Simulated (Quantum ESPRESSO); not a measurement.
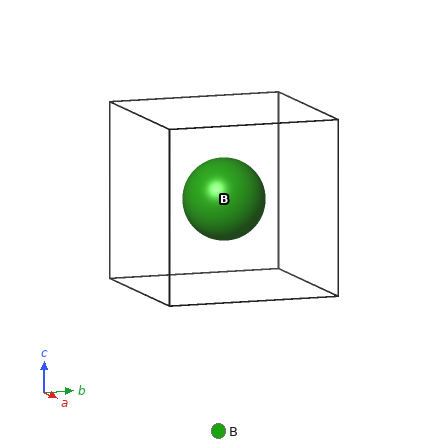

System: B, space group Pm-3m (No. 221). The picture shows the conventional cell.

Input file:
```
&CONTROL
  calculation = 'scf'
  prefix = 'pwscf'
  outdir = './tmp'
  pseudo_dir = './pseudo'
  tprnfor = .true.
  tstress = .true.
  disk_io = 'nowf'
/
&SYSTEM
  ibrav = 0
  nat = 1
  ntyp = 1
  ecutwfc = 55
  ecutrho = 440
  nbnd = 6
  occupations = 'smearing'
  smearing = 'fd'
  degauss = 0.00367493
/
&ELECTRONS
  conv_thr = 2d-10
  electron_maxstep = 120
  mixing_beta = 0.5
/
ATOMIC_SPECIES
B     10.8100 b_pbe_v1.4.uspp.F.UPF
CELL_PARAMETERS angstrom
   1.8852400000    0.0000000000    0.0000000000
   0.0000000000    1.8852400000    0.0000000000
   0.0000000000    0.0000000000    1.8852400000
ATOMIC_POSITIONS crystal
B      0.5000000000    0.5000000000    0.5000000000
K_POINTS automatic
14 14 14 0 0 0
```

Command:
```bash
OMP_NUM_THREADS=1 pw.x -in pw.in > pw.out
```

Calculation (Quantum ESPRESSO 7.5): plane-wave DFT, no spin polarisation; energies at scaled volumes of the given cell, shape and fractions fixed, counted from the fit's minimum, third-order Birch-Murnaghan fit. Level: PBE.

k mesh 14×14×14; occupations Fermi–Dirac; smearing width 0.05 eV; potentials SSSP 1.3 efficiency PBE; wave cutoff 748.3 eV; density cutoff 5987 eV.

Predict the energy against volume. The volume takes the values 6.2984, 6.4324, 6.5664, 6.7004, 6.8344, 6.9684, 7.1024 Å³/atom.

A third-order Birch–Murnaghan fit gives V0 = 6.70 Å³/atom, B0 = 233 GPa and B′ = 3.7. The energy is 19.59 meV/atom at volume 6.2984 Å³/atom and 15.80 meV/atom at 7.1024 Å³/atom; the lowest computed point is at volume 6.7004 Å³/atom (0.00 meV/atom), and no other minimum shows.

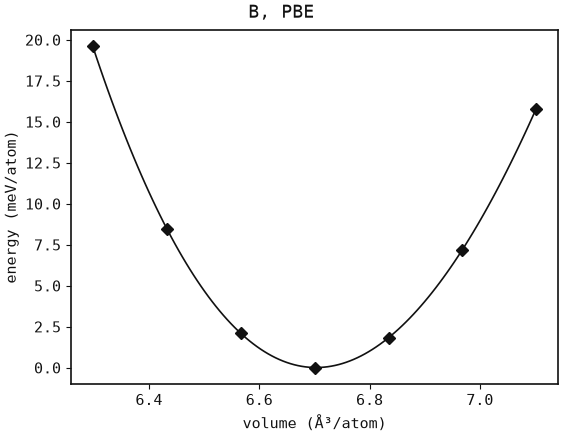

The PBE equation of state behind this took 13 s on one thread of Arm Neoverse V2. The host was shared with other jobs.
